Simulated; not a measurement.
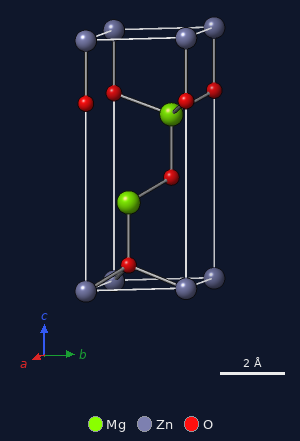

Lattice vibrations of a crystal of Mg₂ZnO₃ (a generated structure), at the zone centre. The picture is a ball-and-stick view of the cell of the calculation, seen slightly off an axis.

These are results of an electronic-structure code, DFT PBE, scalar-relativistic, plane waves, PAW, not measurements.

The input:
```yaml
crystal:
  lattice:
    - [3.2663102411, 2.9e-09, 0.0]
    - [-1.6331551231, 2.828707644, 0.0]
    - [0.0, 0.0, 7.9619436253]
  atoms:
    - { symbol: Mg, position: [0.6666666667, 0.3333333333, 0.3347800551] }
    - { symbol: Mg, position: [0.3333333333, 0.6666666667, 0.6687536518] }
    - { symbol: Zn, position: [0.0, 0.0, -0.0025109625] }
    - { symbol: O, position: [0.6666666667, 0.3333333333, 0.0844342054] }
    - { symbol: O, position: [0.3333333333, 0.6666666667, 0.4176511174] }
    - { symbol: O, position: [0.0, 0.0, 0.7468919329] }
basis:
  ecutwfc: 420
kpoints:
  mp_grid: { grid: [12, 12, 4] }
hamiltonian:
  xc: pbe
scf:
  occupations: { method: fixed }
output:
  eigenvalues: true
phonons:
  method: dfpt
  dielectric: true
  rigid_motions: translations
  eigenvectors: true
```

Command:
```bash
dft run input.yaml --threads 1 --pin off --max-ram 2560MiB --backend cpu --events-out ev --progress --plain --runs-dir out
```

Frequencies are those without the non-analytic (LO–TO) term.

Which optical modes does it have, at what frequencies, and is it stable there?

Answer. The calculation's cell holds 6 atoms, so there are 15 optical modes, in 10 levels. The optical modes span 5E + 5A₁. No level is unstable.

```tsv
level	symmetry	frequency (cm⁻¹)	activity
1	E	97	infrared- and Raman-active
2	E	132	infrared- and Raman-active
3	A₁	256	infrared- and Raman-active
4	A₁	353	infrared- and Raman-active
5	E	362	infrared- and Raman-active
6	A₁	447	infrared- and Raman-active
7	E	479	infrared- and Raman-active
8	E	501	infrared- and Raman-active
9	A₁	551	infrared- and Raman-active
10	A₁	592	infrared- and Raman-active
```

The displacement patterns (one member of each degenerate set), 6 of the levels:

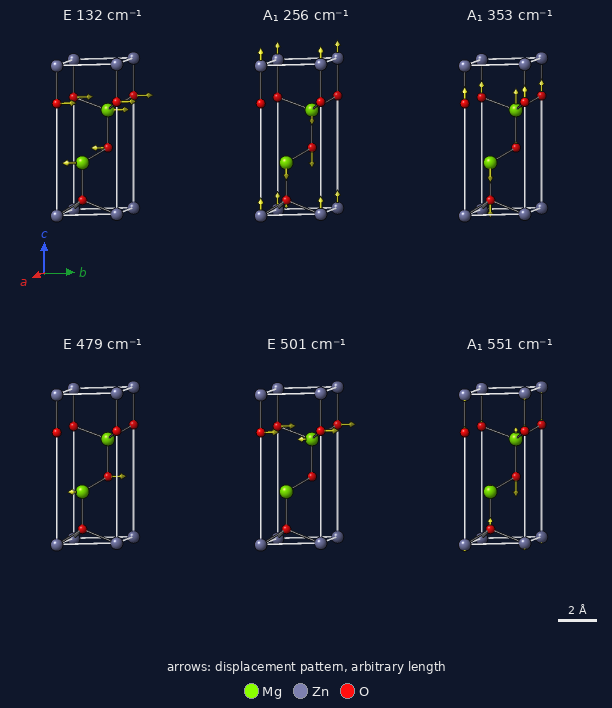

Cost: the PBE phonon run behind this took 6.4 min (wall time) on one thread of Intel Xeon 6975P-C (Granite Rapids), with a peak memory of 1.7 GiB. The host was shared, so the time is rough. The program was a development build.
